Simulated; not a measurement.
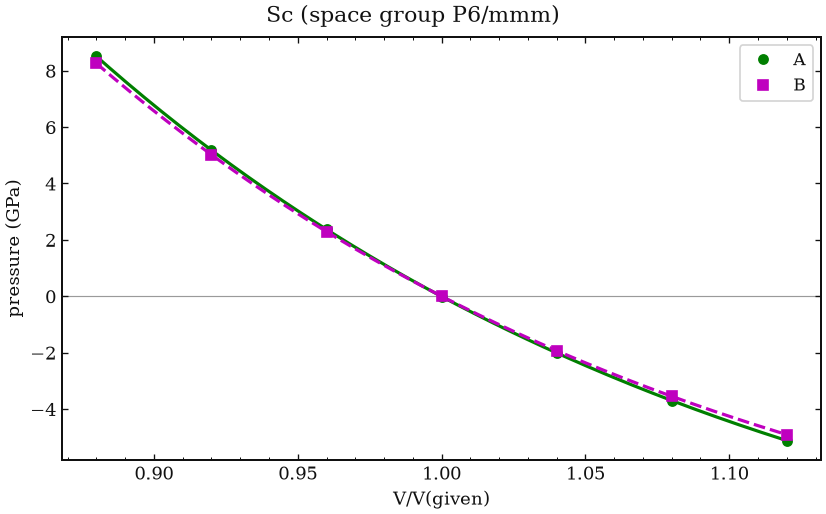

The plot gives the computed pressure against V/V(given), with one curve for each functional, for Sc (space group P6/mmm). The labels are replaced by letters. In alphabetical order the cases are: PBE; r2SCAN.

How it was computed, with an electronic-structure code: plane-wave DFT, scalar-relativistic PAW made under PBE with cores redone for the functional, no dispersion; the given relaxed cell is scaled uniformly, energy at zero smearing counts from the unscaled cell, pressure at the given Fermi-Dirac smearing is positive in compression. All runs: no spin polarisation.

- smearing width: 0.1 eV
- k mesh: 8×8×11

### Which letter stands for which functional?

A: r2SCAN; B: PBE.

Cost: 14 timed runs behind this (inputs of 3 atoms) needed 6.3 to 28 s of wall time each (median 14 s), on one thread of Intel Xeon Platinum 8259CL (Skylake/Cascade Lake). The hosts were shared with other jobs. The program was a development build.
